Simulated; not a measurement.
# Al/MgO/Ti: conductance against the thickness of the layer, part 2 of 6

Aim: the conductance of Al/MgO/Ti junctions as the barrier thickens. The lower electrode is Al fcc(111), the upper one Ti hcp(0001); the barrier is MgO rock salt(111) (Mg and O faces). In the first transport cell, after relaxation, the nearest pair of electrode and barrier is Al–Mg at 2.94 Å, at a slant, at the lower face and Ti–O at 2.19 Å, at a slant, at the upper one. All share a net of side 2.857 Å, which strains the lower electrode by +0.0 %, the upper one by -2.5 % and the barrier by -4.9 %, against typed lattice constants near PBE's. The first steps treat the bulk electrodes alone.

PBE DFT, plane waves, PAW files (the session's first sound run).

So far: Set-up; The strained electrode, 3 atoms, electrode Al fcc(111).

## 3. The strained electrode, 2 atoms, electrode Ti hcp(0001)

System of this step: Ti. The structure is hexagonal, space group P6_3/mmc (No. 194). Conventional cell: a = 2.857 Å, b = 2.857 Å, c = 4.731 Å, α = 90.00°, β = 90.00°, γ = 120.00°. Ti has 12 Ti at 2.86 to 2.88 Å nearest.

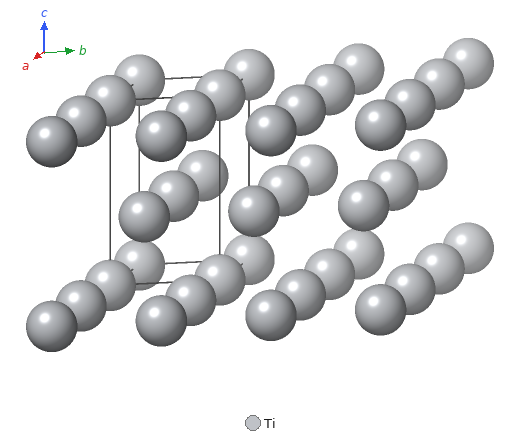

The cell of this step (titanium light grey). 3×3×1 cells are drawn. Some periodic images of atoms are drawn too.

The electrode is held to the junction's net and relaxed along the normal; its spacing is used for the ideal lead layers.

input.yaml

```yaml
crystal:
  lattice:
    - [2.857, 0.0, 0.0]
    - [-1.4285, 2.4742345786, 0.0]
    - [0.0, 0.0, 4.7310972696]
  atoms:
    - { symbol: Ti, position: [0.0, 0.0, 0.0] }
    - { symbol: Ti, position: [0.3333333333, 0.6666666667, 0.5] }
kpoints:
  mp_grid: { grid: [18, 18, 7] }
scf:
  occupations: { method: fermi_dirac, width: 0.1 }
  max_iter: 150
hamiltonian:
  xc: pbe
relax:
  f_tol: 0.01
  max_steps: 40
  cell: { fix: [a, b, angles] }
```

Launch:

```sh
$ dft run input.yaml --threads 4 --pin off --max-ram 12288MiB --backend cpu --events-out ev --progress --plain --runs-dir out
```

Numbers of over 12 decimals in the logs are rounded to 6 here.

Log:

```text
[...]
Crystal: 2 atoms, lattice volume = 33.444 Å³
Basis set: ecut = 420 eV, 663 PW (Γ), exchange–correlation on 40×40×64 points (8 copies of the dense FFT grid, shifted against one another)
Bands: 16, of which v1, the nominal top of the filled ones, is band 12 counted from 1 (11 counted from 0)
Symmetry: 24 space group operations
[...]
k-points: 148 of 2268
[...]
SCF iter   1: F=—  HF=-4999.333407 eV  |F-HF|=—  |Δ(HF+E_count)|=         —  Δρ=3.67e-3  dr2=1.49e-3  ethr=1.77e-3  ⟨swp⟩=3.7  Hψ=9611  notcnv=0
[...]
SCF iter   6: F=-4999.333688 eV  HF=-4999.333688 eV  |F-HF|=1.52e-10  |Δ(HF+E_count)|=   1.37e-9  Δρ=1.16e-6  dr2=1.69e-10  ethr=7.66e-11  ⟨swp⟩=1.2  Hψ=7715  notcnv=0
SCF 1 converged in 6 iterations: F = -4999.333688 eV  dr2 = 1.69e-10
[...]
relax step   1: F+E_penalty+E_count = -4999.33368785 eV  Δ(F+E_penalty+E_count) = +0.000e0 eV  max|allowed force component| = 1.388e-16 eV/Å  Δτ_max = 0.0000 Å  P = +4.820 GPa  Ω = 33.444 Å³  fix = [a, b, alpha, beta, gamma]  reactions: a +6.499, b +6.499 GPa  (6 SCF iters, dr2 threshold 1.00e-7 eV, accepted)
Crystal: 2 atoms, lattice volume = 33.797 Å³
[...]
SCF iter   6: F=-4999.334635 eV  HF=-4999.334635 eV  |F-HF|=0.00e0  |Δ(HF+E_count)|=  5.37e-11  Δρ=1.18e-7  dr2=1.32e-12  ethr=1.69e-12  ⟨swp⟩=1.0  Hψ=7120  notcnv=0
SCF 2 converged in 6 iterations: F = -4999.334635 eV  dr2 = 1.32e-12
relax step   2: F+E_penalty+E_count = -4999.33463506 eV  Δ(F+E_penalty+E_count) = -9.472e-4 eV  max|allowed force component| = 2.961e-16 eV/Å  Δτ_max = 0.0000 Å  P = +3.516 GPa  Ω = 33.797 Å³  energy of the carried Pulay correction = -3.585e-5 eV  fix = [a, b, alpha, beta, gamma]  reactions: a +5.549, b +5.549 GPa  (6 SCF iters, dr2 threshold 2.00e-7 eV, accepted)
Crystal: 2 atoms, lattice volume = 33.700 Å³
[...]
SCF iter   6: F=-4999.334815 eV  HF=-4999.334815 eV  |F-HF|=0.00e0  |Δ(HF+E_count)|=  4.55e-12  Δρ=2.91e-8  dr2=8.63e-14  ethr=1.00e-12  ⟨swp⟩=1.0  Hψ=5328  notcnv=0
SCF 3 converged in 6 iterations: F = -4999.334815 eV  dr2 = 8.63e-14
relax step   3: F+E_penalty+E_count = -4999.33481471 eV  Δ(F+E_penalty+E_count) = -1.797e-4 eV  max|allowed force component| = 3.978e-16 eV/Å  Δτ_max = 0.0000 Å  P = +3.866 GPa  Ω = 33.700 Å³  energy of the carried Pulay correction = -2.608e-5 eV  fix = [a, b, alpha, beta, gamma]  reactions: a +5.804, b +5.804 GPa  (6 SCF iters, dr2 threshold 2.00e-7 eV, accepted)
[...]
SCF iter   8: F=-4999.334839 eV  HF=-4999.334839 eV  |F-HF|=9.09e-13  |Δ(HF+E_count)|=  9.09e-13  Δρ=2.26e-10  dr2=7.07e-18  ethr=1.00e-12  ⟨swp⟩=1.3  Hψ=5414  notcnv=0
SCF 4 converged in 8 iterations: F = -4999.334839 eV  dr2 = 7.07e-18
relax step   4: F+E_penalty+E_count = -4999.33483873 eV  Δ(F+E_penalty+E_count) = -2.401e-5 eV  max|allowed force component| = 2.961e-16 eV/Å  Δτ_max = 0.0000 Å  P = +3.865 GPa  Ω = 33.700 Å³  fix = [a, b, alpha, beta, gamma]  reactions: a +5.804, b +5.804 GPa  stress off target by 1.33e-2 GPa on what of the cell is left free  SCF on the basis re-selected at this cell (its energy is not comparable with the rows above)  (8 SCF iters)
basis re-selected at this cell: Δ(F+E_penalty+E_count) = -2.401e-5 eV, ΔP = -0.001 GPa vs the last step (what re-selecting the basis moved, of the pressure what is left beyond the Pulay correction that the steps carried, after the strain that the cell walked since its last selection, with what the two solves' SCF thresholds leave and, on support functions, any second-order correction that the steps lacked; it is no m [...]
SCF converged after 8 iterations
Free energy (F): -4999.334839 eV
[...]
Internal energy: -4999.258240 eV  (E = F + TS)
E sigma→0 (E₀):  -4999.296540 eV
Entropy (-TS):   -0.076598 eV (-38.299 meV/atom)
Fermi energy:    13.824936 eV
[...]
--- Stress (GPa, compression-positive) ---
        5.803595       0.000000       0.000000
       -0.000000       5.803595       0.000000
        0.000000       0.000000      -0.013323
  P = ⅓ Tr σ = 3.8646 GPa (38.646 kbar)
--- Band table (eV; the first three rows and the last of 148) ---
  k-point 0: bands = [... 8 lower, 7.6149, 11.0740, 14.2380, 14.4504, 14.7220, 14.7220, 15.1556, 15.1556]
  k-point 1: bands = [... 8 lower, 7.7791, 10.9632, 14.0193, 14.3661, 14.6810, 14.6810, 15.0881, 15.0881]
  k-point 2: bands = [... 8 lower, 8.2522, 10.5491, 13.6968, 14.1419, 14.6303, 14.6303, 14.9287, 14.9287]
  k-point 147: bands = [... 8 lower, 12.5751, 12.6746, 12.7744, 12.7744, 13.6877, 13.6877, 15.3809, 15.7173]
--- Relaxed structure (3 steps of the walk, 3 accepted, 1 SCFs on fresh bases) ---
[...]
cell:  # Å, volume = 33.7002 Å³
    - [2.857000, 0, 0.0]
    - [-1.428500, 2.474235, 0.0]
    - [0.0, 0.0, 4.767393]
  atoms:
    - { symbol: Ti, position: [9.251858539620032e-18, -5.0885221963063393e-17, 0.0] }
    - { symbol: Ti, position: [0.333333, 0.666667, 0.500000] }
```

Elapsed: 4.1 s, on 4 threads of Arm Neoverse V2, shared host; peak memory 0.39 GiB; 14 s of CPU time.

The steps of the relaxation:

```
step  energy less that of the first step (eV)  largest force component (eV/Å)  pressure (GPa)  volume (Å³)
   1                                   0.0000                          0.0000            4.82        33.44
   2                                  -0.0009                          0.0000            3.52        33.80
   3                                  -0.0011                          0.0000            3.87        33.70
  4*                                  -0.0012                          0.0000            3.86        33.70
```

Relaxation steps marked * repeat the geometry before them on a plane-wave basis chosen anew for their cell, so energy and pressure can jump there.

Forces are held to the 24 operations that the run works with; a distortion that breaks them can't arise in this run.

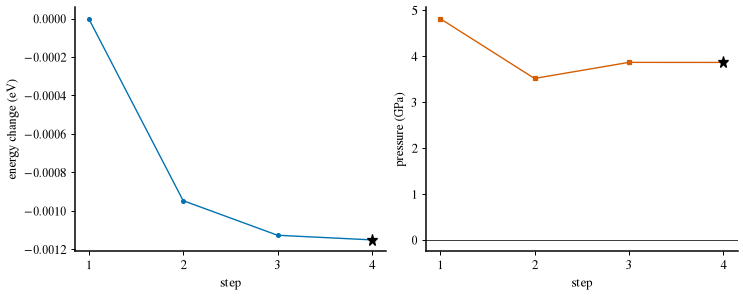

Energy and pressure along the relaxation. Stars mark steps on a basis chosen anew.

```
conventional cell, symmetrised  before  after  change
                         a (Å)   2.857  2.857  -0.0 %
                         b (Å)   2.857  2.857  -0.0 %
                         c (Å)   4.731  4.767  +0.8 %
              volume (Å³/atom)   16.72  16.85  +0.8 %
```

The relaxed structure:

```xyz
2
Lattice="2.8570 0.0000 0.0000 -1.4285 2.4742 0.0000 0.0000 0.0000 4.7674" Properties=species:S:1:pos:R:3 pbc="T T T"
Ti    0.0000    0.0000    0.0000
Ti    0.0000    1.6495    2.3837
```

Numbers from this step:

```yaml
free_energy: -4999.3348 eV
fermi_energy: 13.82 eV
pressure: 3.865 GPa
```

## 4. Relaxing the interfaces

System of this step: Al/MgO/Ti. The cell holds 14 atoms: 4 Al, 3 Mg, 3 O and 4 Ti. Cell: a = 2.857 Å, b = 2.857 Å, c = 40.156 Å, α = 90.0°, β = 90.0°, γ = 120.0°. Vacuum lies along c.

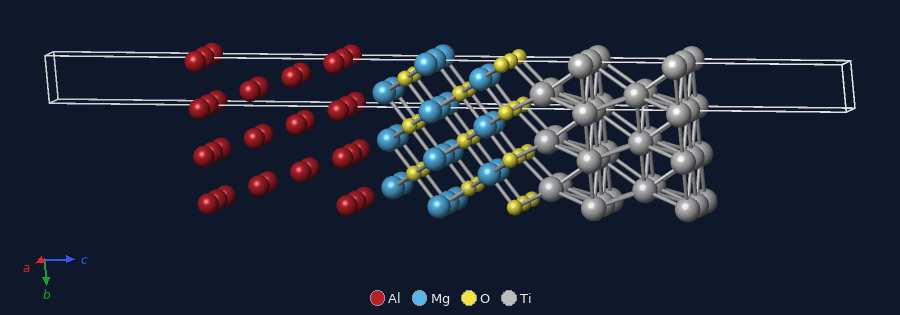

The cell of this step (aluminium red, magnesium blue, oxygen yellow, titanium light grey). 2×3×1 cells are drawn. Some periodic images of atoms are drawn too.

The starting distances are typed guesses, too rough for a quantity that is exponential in distance. A short slab in vacuum serves: only the barrier and the layers next to it are taken over, and later cells can add or drop layers in the barrier's middle. The dipole correction removes the field that unlike faces would set up across the vacuum.

input.yaml

```yaml
crystal:
  lattice:
    - [2.857, 0.0, 0.0]
    - [-1.4285, 2.4742345786, 0.0]
    - [0.0, 0.0, 40.1564743207]
  atoms:
    - { symbol: Al, position: [0.0, 0.0, 0.199220677] }
    - { symbol: Al, position: [0.33333333, 0.66666667, 0.2573017256] }
    - { symbol: Al, position: [0.66666667, 0.33333333, 0.3153827742] }
    - { symbol: Al, position: [0.0, 0.0, 0.3734638228] }
    - { symbol: Mg, position: [0.33333333, 0.66666667, 0.425747887] }
    - { symbol: O, position: [0.66666667, 0.33333333, 0.4573547975] }
    - { symbol: Mg, position: [0.0, 0.0, 0.488961708] }
    - { symbol: O, position: [0.33333333, 0.66666667, 0.5205686186] }
    - { symbol: Mg, position: [0.66666667, 0.33333333, 0.5521755291] }
    - { symbol: O, position: [0.0, 0.0, 0.5837824397] }
    - { symbol: Ti, position: [0.33333333, 0.66666667, 0.6240544978] }
    - { symbol: Ti, position: [0.0, 0.0, 0.6829627729] }
    - { symbol: Ti, position: [0.33333333, 0.66666667, 0.7418710479] }
    - { symbol: Ti, position: [0.0, 0.0, 0.800779323] }
kpoints:
  mp_grid: { grid: [12, 12, 1] }
scf:
  occupations: { method: fermi_dirac, width: 0.1 }
  max_iter: 150
hamiltonian:
  xc: pbe
efield:
  axis: 3
  dipole_correction: true
relax:
  f_tol: 0.04
  max_steps: 60
output:
  forces: true
```

Log:

```text
[...]
Crystal: 14 atoms, lattice volume = 283.862 Å³
Basis set: ecut = 420 eV, 5559 PW (Γ), exchange–correlation on 40×40×540 points (8 copies of the dense FFT grid, shifted against one another)
Bands: 68, of which v1, the nominal top of the filled ones, is band 54 counted from 1 (53 counted from 0)
Symmetry: 6 space group operations
[...]
k-points: 19 of 144 (time reversal used)
[...]
SCF iter   1: F=—  HF=-19628.494922 eV  |F-HF|=—  |Δ(HF+E_count)|=         —  Δρ=9.85e-3  dr2=2.72e1  ethr=1.77e-3  p=-0.025 e·Å  D=-1.61e-2 V/Å  ΔV_dip=0.65 eV  dr2_dipole=3.15e1  V_vac-E_F(+/−)=4.46/3.80 eV  ⟨swp⟩=8.9  Hψ=6036  notcnv=0  defer=1
efield: sawtooth ramp at fractional position 0.9500 (placed from the atoms, in the widest stretch of the axis that holds none; the zero of the levels goes with the place), width 0.1000; the density the first Hamiltonian is built on has a dipole p = -0.025 e·Å; the dipole correction subtracts the counter field D = -1.61e-2 V/Å, which shifts the + side's vacuum level by +0.65 eV against the − side's; the planar-averaged density in the ramp window peaks in size at 2.1e-4 e/Å³
[...]
SCF iter   2: F=—  HF=-19628.361230 eV  |F-HF|=—  |Δ(HF+E_count)|=   1.34e-1  Δρ=2.50e-3  dr2=1.89e-1  ethr=1.77e-3  p=-0.013 e·Å  D=-8.26e-3 V/Å  ΔV_dip=0.33 eV  dr2_dipole=1.57e-1  V_vac-E_F(+/−)=4.47/4.14 eV  ⟨swp⟩=1.6  Hψ=1517  notcnv=0
[...]
SCF iter   6: F=-19628.357942 eV  HF=-19628.357956 eV  |F-HF|=1.39e-5  |Δ(HF+E_count)|=   7.15e-6  Δρ=4.50e-5  dr2=1.61e-5  ethr=3.70e-8  p=-0.013 e·Å  D=-8.50e-3 V/Å  ΔV_dip=0.34 eV  dr2_dipole=3.69e-6  V_vac-E_F(+/−)=4.50/4.16 eV  ⟨swp⟩=3.9  Hψ=5314  notcnv=0
WARN: efield: at this solve's end the planar-averaged density reaches 2.28e-5 e/Å³ inside the ramp window [0.9251, 0.0749] (bound 1e-5 e/Å³); by the running means of the window's planes the mean density over a ramp is at most 2.17e-5 e/Å³, which is held to the bound (the quickstart, § The vacuum guard, A window that rings); the window's nearer edge stands 4.99 Å from this solve's nearest atom along the axis. Its work [...]
SCF 1 converged in 6 iterations: F = -19628.357942 eV  dr2 = 1.61e-5
[...]
relax step   1: F+E_penalty+E_count = -19628.35794178 eV  Δ(F+E_penalty+E_count) = +0.000e0 eV  max|allowed force component| = 1.768e0 eV/Å  Δτ_max = 0.0000 Å  (6 SCF iters, dr2 threshold 4.00e-5 eV, accepted)
[...]
SCF iter   1: F=—  HF=-19629.219513 eV  |F-HF|=—  |Δ(HF+E_count)|=         —  Δρ=1.84e-2  dr2=6.56e0  ethr=3.10e-3  p=-0.013 e·Å  D=-8.50e-3 V/Å  ΔV_dip=0.34 eV  dr2_dipole=2.38e-3  V_vac-E_F(+/−)=4.45/4.11 eV  ⟨swp⟩=5.7  Hψ=3861  notcnv=0
efield: sawtooth ramp at fractional position 0.9500 (handed on by an earlier solve), width 0.1000; the density the first Hamiltonian is built on has a dipole p = -0.013 e·Å; the dipole correction subtracts the counter field D = -8.50e-3 V/Å, which shifts the + side's vacuum level by +0.34 eV against the − side's; the planar-averaged density in the ramp window peaks in size at 1.8e-5 e/Å³
[...]
SCF iter   2: F=—  HF=-19628.922453 eV  |F-HF|=—  |Δ(HF+E_count)|=   2.97e-1  Δρ=9.50e-3  dr2=9.35e-1  ethr=3.10e-3  p=-0.002 e·Å  D=-1.20e-3 V/Å  ΔV_dip=0.05 eV  dr2_dipole=2.44e-1  V_vac-E_F(+/−)=4.22/4.17 eV  ⟨swp⟩=3.0  Hψ=2261  notcnv=0
[...]
SCF iter   7: F=-19628.828003 eV  HF=-19628.828014 eV  |F-HF|=1.09e-5  |Δ(HF+E_count)|=   1.70e-5  Δρ=6.79e-5  dr2=2.81e-5  ethr=9.26e-8  p=-0.014 e·Å  D=-8.76e-3 V/Å  ΔV_dip=0.35 eV  dr2_dipole=4.69e-9  V_vac-E_F(+/−)=4.48/4.13 eV  ⟨swp⟩=3.0  Hψ=4893  notcnv=0
[...]
SCF 2 converged in 7 iterations: F = -19628.828003 eV  dr2 = 2.81e-5
[...]
relax step   2: F+E_penalty+E_count = -19628.82800331 eV  Δ(F+E_penalty+E_count) = -4.701e-1 eV  max|allowed force component| = 3.007e-1 eV/Å  Δτ_max = 0.1949 Å  (7 SCF iters, dr2 threshold 1.00e-4 eV, accepted)
[...]
SCF iter   7: F=-19628.839478 eV  HF=-19628.839478 eV  |F-HF|=2.21e-8  |Δ(HF+E_count)|=   8.45e-7  Δρ=9.65e-6  dr2=3.52e-7  ethr=5.23e-9  p=-0.016 e·Å  D=-9.94e-3 V/Å  ΔV_dip=0.40 eV  dr2_dipole=4.50e-8  V_vac-E_F(+/−)=4.51/4.11 eV  ⟨swp⟩=4.9  Hψ=4278  notcnv=0
[...]
SCF 3 converged in 7 iterations: F = -19628.839478 eV  dr2 = 3.52e-7
relax step   3: F+E_penalty+E_count = -19628.83947811 eV  Δ(F+E_penalty+E_count) = -1.147e-2 eV  max|allowed force component| = 1.137e-1 eV/Å  Δτ_max = 0.0609 Å  (7 SCF iters, dr2 threshold 5.65e-6 eV, accepted)
[...]
relax step   4: F+E_penalty+E_count = -19628.84113643 eV  Δ(F+E_penalty+E_count) = -1.658e-3 eV  max|allowed force component| = 4.642e-2 eV/Å  Δτ_max = 0.0248 Å  (8 SCF iters, accepted)
SCF iter   1: F=—  HF=-19628.841470 eV  |F-HF|=—  |Δ(HF+E_count)|=         —  Δρ=6.07e-4  dr2=1.45e-2  ethr=2.99e-4  p=-0.016 e·Å  D=-1.00e-2 V/Å  ΔV_dip=0.40 eV  dr2_dipole=6.78e-5  V_vac-E_F(+/−)=4.51/4.11 eV  ⟨swp⟩=1.9  Hψ=1712  notcnv=0
[...]
SCF iter   7: F=-19628.841304 eV  HF=-19628.841304 eV  |F-HF|=3.39e-9  |Δ(HF+E_count)|=   3.04e-8  Δρ=2.08e-6  dr2=3.60e-8  ethr=9.26e-11  p=-0.016 e·Å  D=-9.98e-3 V/Å  ΔV_dip=0.40 eV  dr2_dipole=1.60e-9  V_vac-E_F(+/−)=4.51/4.11 eV  ⟨swp⟩=5.1  Hψ=4399  notcnv=0
[...]
SCF 5 converged in 7 iterations: F = -19628.841304 eV  dr2 = 3.60e-8
relax step   5: F+E_penalty+E_count = -19628.84130398 eV  Δ(F+E_penalty+E_count) = -1.675e-4 eV  max|allowed force component| = 2.244e-2 eV/Å  Δτ_max = 0.0080 Å  (7 SCF iters, accepted)
SCF converged after 7 iterations
Free energy (F): -19628.841304 eV
[...]
Internal energy: -19628.563848 eV  (E = F + TS)
E sigma→0 (E₀):  -19628.702576 eV
Entropy (-TS):   -0.277456 eV (-19.818 meV/atom)
Fermi energy:    6.088653 eV
Dipole field:    D = -0.009934 V/Å  (p = -0.015584 e·Å, saw-weighted, corrected)
Work function:   Φ+ = 4.5109 eV   Φ− = 4.1122 eV
Levels:          The Fermi level and band energies are counted from a zero that moves with the ramp; work functions are not
Vacuum region:   at the solve's end the planar-averaged density reaches 1.53e-5 e/Å³ inside the ramp window [0.9251, 0.0749] (bound 1e-5 e/Å³); by the running means of the window's planes the mean density over a ramp is at most 1.48e-5 e/Å³, which is held to the bound (the quickstart, § The vacuum guard, A window that rings)
[...]
--- Forces (eV/Å), atoms counted from 1 ---
  atom   1  Al     0.00000000    -0.00000000     0.00085482
  atom   2  Al     0.00000000    -0.00000000     0.00021734
  atom   3  Al    -0.00000000     0.00000000     0.00007122
  atom   4  Al     0.00000000     0.00000000     0.00195529
  atom   5  Mg     0.00000000    -0.00000000    -0.02244132
  atom   6  O      0.00000000     0.00000000     0.01128831
  atom   7  Mg     0.00000000     0.00000000     0.00910440
  atom   8  O      0.00000000     0.00000000     0.00424107
  atom   9  Mg    -0.00000000    -0.00000000    -0.00991335
  atom  10  O      0.00000000     0.00000000     0.00877315
  atom  11  Ti     0.00000000     0.00000000    -0.00282896
  atom  12  Ti     0.00000000    -0.00000000    -0.00174595
  atom  13  Ti     0.00000000     0.00000000    -0.00310155
  atom  14  Ti     0.00000000    -0.00000000     0.00347725
  max |Σ_I F_I| component: 4.83e-5 eV/Å
--- Relaxed structure (5 steps of the walk, 5 accepted, 0 SCFs on fresh bases) ---
  F+E_penalty+E_count = -19628.84130398 eV   max|allowed force component| = 2.244e-2 eV/Å
  atoms:
    - { symbol: Al, position: [7.26959722825954e-18, -2.341278703616604e-17, 0.195134] }
    - { symbol: Al, position: [0.333333, 0.666667, 0.253950] }
    - { symbol: Al, position: [0.666667, 0.333333, 0.311639] }
    - { symbol: Al, position: [8.24354895537334e-18, -2.3134515114133912e-17, 0.369841] }
    - { symbol: Mg, position: [0.333333, 0.666667, 0.430562] }
    - { symbol: O, position: [0.666667, 0.333333, 0.462447] }
    - { symbol: Mg, position: [2.515420260541267e-17, -1.8302899785549332e-17, 0.493383] }
    - { symbol: O, position: [0.333333, 0.666667, 0.524553] }
    - { symbol: Mg, position: [0.666667, 0.333333, 0.555603] }
    - { symbol: O, position: [2.097024687235549e-17, -1.9498315709281173e-17, 0.586213] }
    - { symbol: Ti, position: [0.333333, 0.666667, 0.621925] }
    - { symbol: Ti, position: [9.526172667611423e-18, -2.2768051196350976e-17, 0.679950] }
    - { symbol: Ti, position: [0.333333, 0.666667, 0.741420] }
    - { symbol: Ti, position: [7.931789913547165e-18, -2.322358912608361e-17, 0.797008] }
```

Wall time 30 s (4 threads); peak memory 0.9 GiB; 1.9 min of CPU time.

This run has no spin polarisation, although Ti can carry a moment.

Relaxation path:

```
step  energy less that of the first step (eV)  largest force component (eV/Å)
   1                                   0.0000                          1.7679
   2                                  -0.4701                          0.3007
   3                                  -0.4815                          0.1137
   4                                  -0.4832                          0.0464
   5                                  -0.4834                          0.0224
```

The run keeps the 6 symmetry operations that it works with, so distortions that break them were not tested.

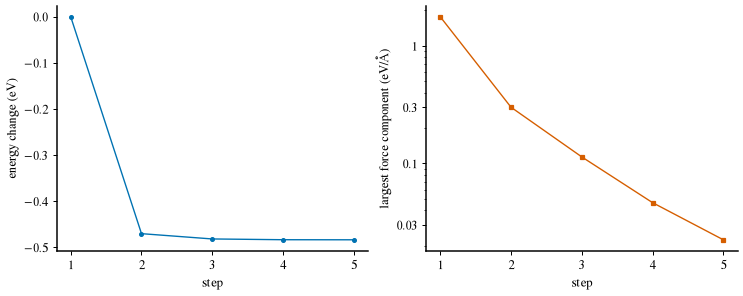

Energy and largest force along the relaxation.

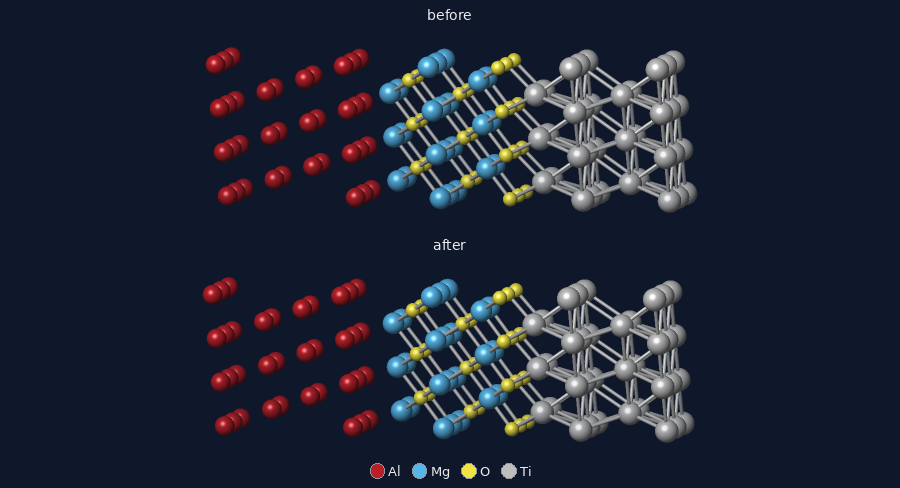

The structure before and after the relaxation, drawn at the same scale.

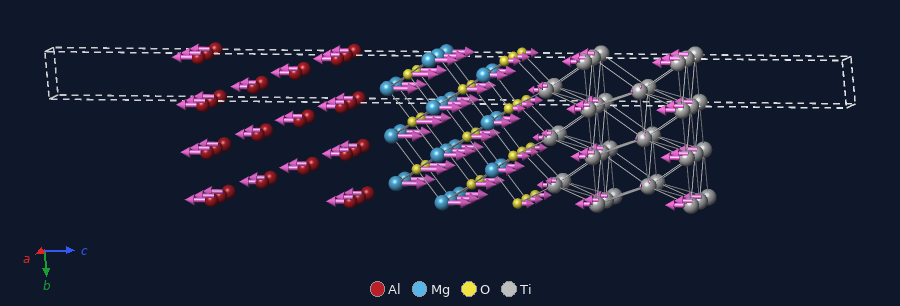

Displacements in the relaxation, exaggerated; the longest in the cell stands for 0.20 Å. 2×3×1 cells are drawn. Some periodic images of atoms are drawn too.

The atoms that moved most (Å):

```
atom     dx     dy      dz  length
  O6  0.000  0.000   0.204   0.204
 Mg5  0.000  0.000   0.193   0.193
 Mg7  0.000  0.000   0.178   0.178
 Al1  0.000  0.000  -0.164   0.164
  O8  0.000  0.000   0.160   0.160
Ti14  0.000  0.000  -0.151   0.151
 Al3  0.000  0.000  -0.150   0.150
 Al4  0.000  0.000  -0.145   0.145
```

This step gave:

| Property | Result |
| --- | --- |
| free energy | -19628.8413 eV |
| Fermi energy | 6.089 eV |

The largest force component on a free atom ends at 0.022 eV/Å. At one or more of this run's solves the program warned of density in the dipole ramp over its bound, where dipole, forces and levels can be off.

[end of part 2 of 6]

[Logs are printed without paths, hosts, clocks, repeated set-up lines and the standing remarks that a program may print on its own settings, such as how far it seeks lower states.]

[Hosts, paths, dates, database ids (printed as entryN), source tags and the programs' standing remarks are cut or masked in the printed files.]
